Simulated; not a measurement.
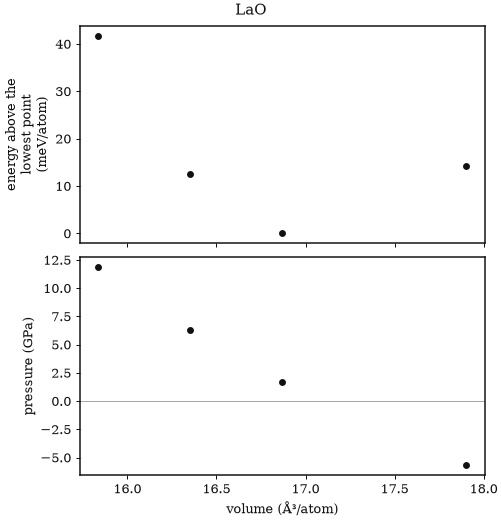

The picture above shows the energy above the lowest point and pressure against volume for LaO, space group Fm-3m (No. 225) (one of a set of cubic test structures, which need not be the stable phase).

How it was computed, with a development build: equation of state of a cubic crystal from periodic Kohn-Sham density functional theory without spin, third-order Birch-Murnaghan fit to the free energies; pressure corrected for the finite basis. Level: r2SCAN.

```csv
setting,value
structure type,rock salt
atoms in cell,2
space group number,225
lattice centring,face-centred primitive
k mesh,11×11×11
occupation method,Fermi–Dirac
occupation width,0.1 eV
wave cutoff,280 eV
datasets,all-electron datasets
density tolerance,1e-09 eV
bands,22
density cutoff ratio,7
nucleus,point
search for lower states,default
```

The point at volume 17.39 Å³/atom is left out of the plot. What does the calculation give there?

```tsv
volume (Å³/atom)	energy above the lowest point (meV/atom)	pressure (GPa)
17.39	1.2	-2.3
```

Note: modest k-mesh, values are not fully converged in k.
